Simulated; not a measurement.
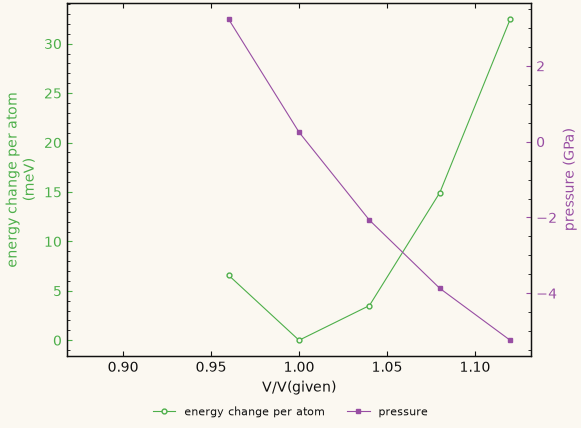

The picture above shows the energy change per atom and pressure against V/V(given) for Zn, space group Im-3m (No. 229).

Cell as given: a = 2.712 Å, b = 2.712 Å, c = 2.712 Å, α = 109.47°, β = 109.47°, γ = 109.47°; 1 atom.

Calculation: plane-wave DFT, scalar-relativistic PAW made under PBE with cores redone for the functional, no dispersion; the given relaxed cell is scaled uniformly, energy at zero smearing counts from the unscaled cell, pressure at the given Fermi-Dirac smearing is positive in compression. Level: PBE, no spin polarisation.

wave cutoff 420 eV; smearing width 0.1 eV; k mesh 16×16×16.

V(given) is 15.35 Å³/atom.

The points at V/V(given) 0.88 and 0.92 are left out of the plot. What values does the calculation give there?

| V/V(given) | energy change per atom (meV) | pressure (GPa) |
| --- | --- | --- |
| 0.88 | 61.94 | 11.96 |
| 0.92 | 26.00 | 7.03 |

Cost: 7 timed runs behind this (PBE equation of state) needed 1.8 to 2.7 s of wall time each (median 2.2 s), on one thread (processor not recorded). The program was a development build.
